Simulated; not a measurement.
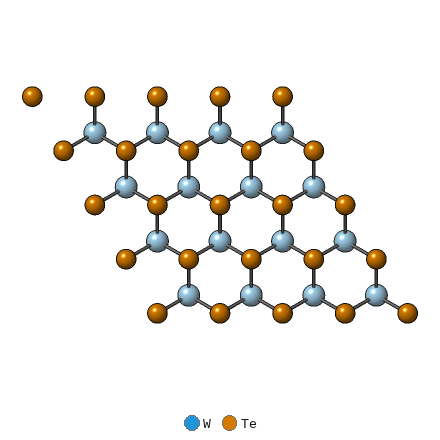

The system is Cl on a two-dimensional sheet of Te₂W of the 1H type (12 atoms of substrate and one adsorbate in a 2 × 2 cell); the picture shows it without the atoms that are moved over the map. Cl is moved over the surface cell; relaxed at each place: the height of the adsorbate's atoms; substrate rigid; the origin of the map has the adsorbate above Te5. Places are given modulo a cell vector. The map is drawn in real space over the plane of the surface. Grid: 6 × 6 points; 9 points were computed and 21 follow by symmetry. At 6 points there is no value. Places are given in fractions of the 1 × 1 surface cell. Energies are in meV, from the lowest grid point. Theory: DFT PBE+D3(BJ), scalar-relativistic, plane waves, PAW. Settings: cutoff 420 eV, k-mesh 6×6×1, gaussian smearing 0.05 eV, spin-polarised.

Range: position of Cl13 along the first surface vector from 0.000 to 0.833; position of Cl13 along the second surface vector from 0.000 to 0.833.

> What will the energy surface look like?

The lowest grid point is at a threefold hollow, (2/6, 4/6) of the cell vectors. The highest grid point, a threefold hollow over a second-layer W atom, (4/6, 2/6) of the cell vectors, lies 216 meV above the lowest. At the lowest point the adsorbate has 3 Te at 3.07 Å as nearest neighbours, at the highest 3 Te at 3.14 Å. Its relaxed height above the top atom is 2.31 Å at the lowest and 2.40 Å at the highest point.

| second ↓, first → | 0/6 | 1/6 | 2/6 | 3/6 | 4/6 | 5/6 |
| --- | --- | --- | --- | --- | --- | --- |
| 5/6 | 76 | 22 | 16 | 16 | 22 | 76 |
| 4/6 | 44 | 16 | 0 | 16 | 44 | 61 |
| 3/6 | 122 | 16 | 16 | 122 | – | – |
| 2/6 | 44 | 22 | 44 | – | 216 | – |
| 1/6 | 76 | 76 | 61 | – | – | 61 |
| 0/6 | 106 | 76 | 44 | 122 | 44 | 76 |

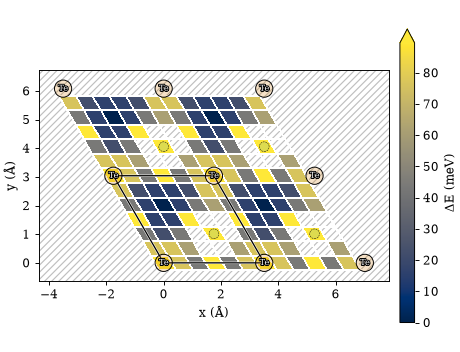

The picture shows one coloured cell a grid point, labelled circles for the atoms of the top layer and small ones for the second layer, the outline of one cell of the 2 × 2 shown, one colour for all values above the top of the scale, hatched blanks where no value was computed.

Each point was launched as `dft run input.yaml --threads 4 --pin off --max-ram 12288MiB --backend cpu --events-out ev --progress --plain --runs-dir out`. The whole map (9 points run) took 61 min on 4 threads of Arm Neoverse V2, on a shared host.

PAW datasets: the set soft_1.
